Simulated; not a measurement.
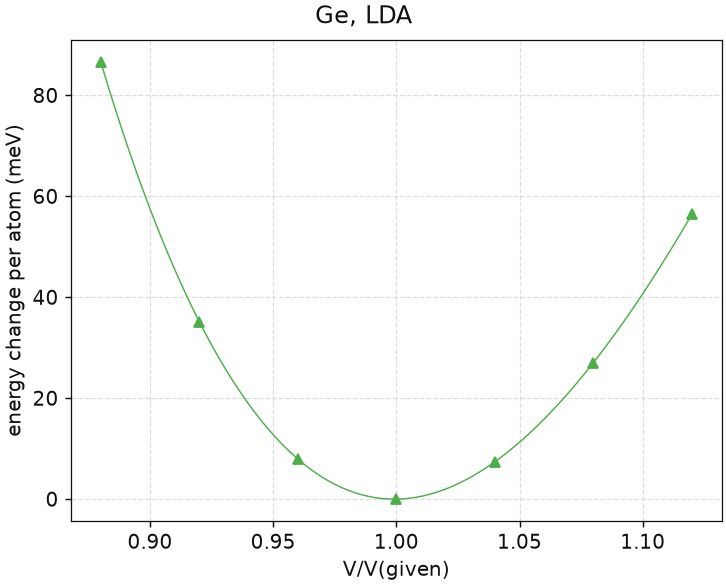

The picture above shows the energy change per atom against V/V(given) for Ge, space group Pm-3m (No. 221).

Starting cell:
```yaml
crystal:
  lattice:
    - [2.64664, 0.00000, 0.00000]
    - [0.00000, 2.64664, 0.00000]
    - [0.00000, 0.00000, 2.64664]
  atoms:
    - { symbol: Ge, position: [0.00000, 0.00000, 0.00000] }
```

Calculation: plane-wave DFT, scalar-relativistic PAW made under PBE with cores redone for the functional, no dispersion; the given relaxed cell is scaled uniformly, energy at zero smearing counts from the unscaled cell, pressure at the given Fermi-Dirac smearing is positive in compression. Level: LDA, no spin polarisation.

wave cutoff 420 eV; smearing width 0.1 eV; k mesh 13×13×13.

V(given) is 18.54 Å³/atom.

This calculation gives: equilibrium volume 18.52 Å³/atom and bulk modulus 82.9 GPa.

Now the level changes from LDA to revPBE, each curve being scaled from that level's own relaxed cell. How do these quantities change?

The equilibrium volume rises from 18.52 to 20.30 Å³/atom (+10 %) and the bulk modulus falls from 82.9 to 64.3 GPa (−22 %). As usual, the local density approximation binds more tightly than this gradient-corrected functional.

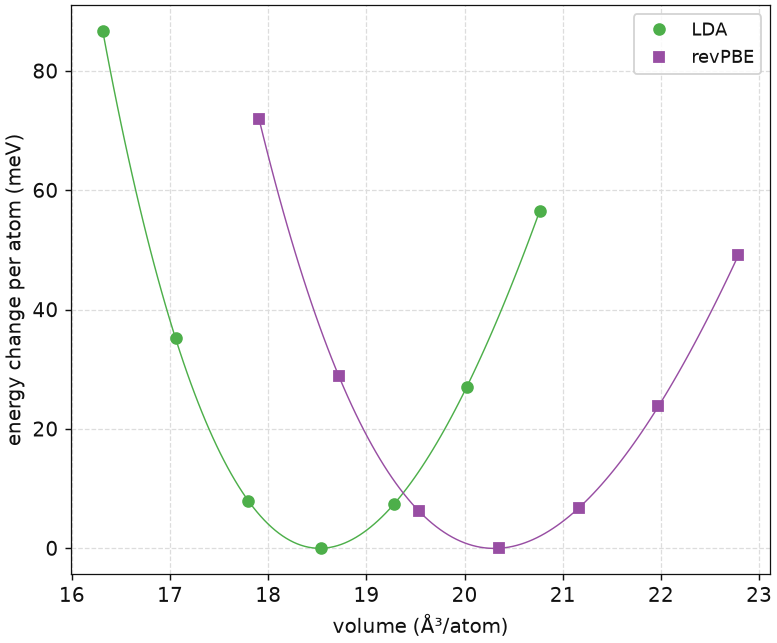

The two results together.

V0 and the bulk modulus come from third-order Birch–Murnaghan fits.

Cost: 14 timed runs behind this took 0.64 to 1.4 s of wall time each (median 0.79 s), on 2 threads of Arm Neoverse V1 (where recorded). Launch command of the longest: `dft run input.yaml --threads 2 --pin off --max-ram 5120MiB --backend cpu --events-out ev --progress --plain --runs-dir out`. Some hosts were shared, and the program was a development build.
